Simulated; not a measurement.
This input was run:

```
crystal:
  lattice:
    - [4.01749094, 0.0, 0.0]
    - [0.0, 4.01749094, 0.0]
    - [0.0, 0.0, 5.6527373861]
  atoms:
    - { symbol: Cl, position: [0.0, 0.0, 0.0] }
    - { symbol: Ag, position: [0.0, 0.0, 0.5] }
    - { symbol: Br, position: [0.5, 0.5, 0.5] }
    - { symbol: Ag, position: [0.5, 0.5, 0.0] }
kpoints:
  mp_grid: { grid: [6, 6, 4] }
  band_path:
    path:
      - [[0.0, 0.0, 0.0], [9.247073142589e-51, 0.5, 0.0], [0.5, 0.5, 0.0], [0.0, 0.0, 0.0], [0.0, 0.0, 0.5], [9.247073142589e-51, 0.5, 0.5], [0.5, 0.5, 0.5], [0.0, 0.0, 0.5]]
      - [[9.247073142589e-51, 0.5, 0.0], [9.247073142589e-51, 0.5, 0.5]]
      - [[0.5, 0.5, 0.0], [0.5, 0.5, 0.5]]
    npoints: 10
hamiltonian:
  xc: pbe
scf:
  occupations: { method: fermi_dirac, width: 0.02 }
  n_extra_bands: 5
output:
  forces: true
  stress: true
  eigenvalues: true
```

System: Ag₂BrCl (ordered alloy on rocksalt lattice), space group P4/mmm (No. 123), 4 atoms in the cell, relaxed with r2SCAN.

Method: PBE, built-in PAW set, no spin polarisation, no spin-orbit coupling, 6×6×4 k mesh, 420 eV cutoff, Fermi-Dirac smearing of 0.02 eV.

Predict the main features of the band structure and density of states. The path is Γ–X–M–Γ–Z–R–A–Z|X–R|M–A.

The material is gapped. The gap along this path is 0.59 eV and indirect, from the valence-band top at R to the conduction-band bottom at Γ; the smallest direct gap is 2.81 eV, between Γ and X. The top valence level at R is a single band, not degenerate (spin aside). The next level lies only 0.11 eV lower. The direct gaps are 4.44 eV at X, 3.69 eV at R and 4.51 eV at Z.

Spin-orbit coupling is left out, which matters for Br. LDA, GGA and most meta-GGA functionals understate gaps. The cell was built by a generator and needn't be a form met in nature.

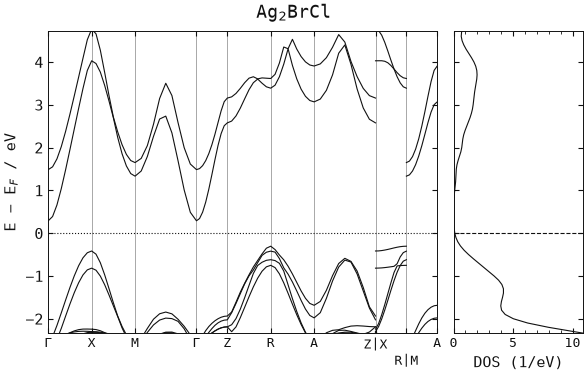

Band structure and density of states. Energies are counted from the Fermi level. The DOS curve is built from the levels of the k mesh with Gaussians 0.55 eV wide, which also blur the band edges; ripples of that width can come from the mesh.

Run time: the PBE band structure behind this (4 atoms in its input) took 5.8 s of wall time on 2 threads of Arm Neoverse V1. The command was `dft run input.yaml --threads 2 --pin off --max-ram 2211MiB --backend cpu --events-out ev --progress --plain --runs-dir out`. The host was shared, and the program was a development build.
